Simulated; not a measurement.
System: IO₂, space group Fm-3m (No. 225) (one of a set of cubic test structures, which need not be the stable phase).

Method: equation of state of a cubic crystal from periodic Kohn-Sham density functional theory without spin, third-order Birch-Murnaghan fit to the free energies; pressure of the converged LAPW basis (development build). Level: r2SCAN.

```json
{"setting": "structure type", "value": "fluorite"}
{"setting": "atoms in cell", "value": "3"}
{"setting": "space group number", "value": "225"}
{"setting": "lattice centring", "value": "face-centred primitive"}
{"setting": "k mesh", "value": "11×11×11"}
{"setting": "occupation method", "value": "Fermi–Dirac"}
{"setting": "occupation width", "value": "0.1 eV"}
{"setting": "datasets", "value": "all-electron LAPW"}
{"setting": "density tolerance", "value": "1e-09 eV"}
{"setting": "bands", "value": "25"}
{"setting": "nucleus", "value": "point"}
{"setting": "search for lower states", "value": "default"}
```

Predict the energy above the lowest point and pressure against volume. The volume takes the values 12.71, 13.13, 13.54, 13.95, 14.37 Å³/atom.

A third-order Birch–Murnaghan fit gives V0 = 13.45 Å³/atom, B0 = 139 GPa and B′ = 4.6. The energy above the lowest point is 19.3 meV/atom at volume 12.71 Å³/atom and 23.9 meV/atom at 14.37 Å³/atom; the lowest computed point is at volume 13.54 Å³/atom (0.0 meV/atom). The pressure falls from 9.0 GPa at volume 12.71 Å³/atom to −7.9 GPa at 14.37 Å³/atom, and changes sign near 13.46 Å³/atom.

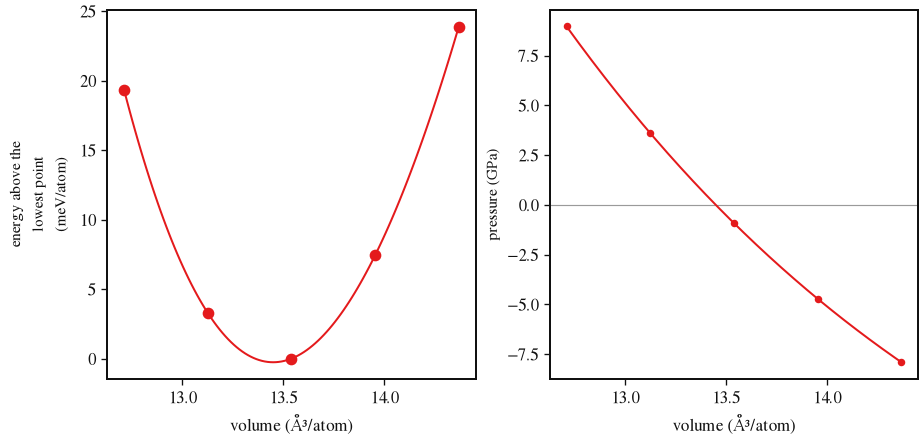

Limits of the calculation: cubic model structure, not the ambient form.
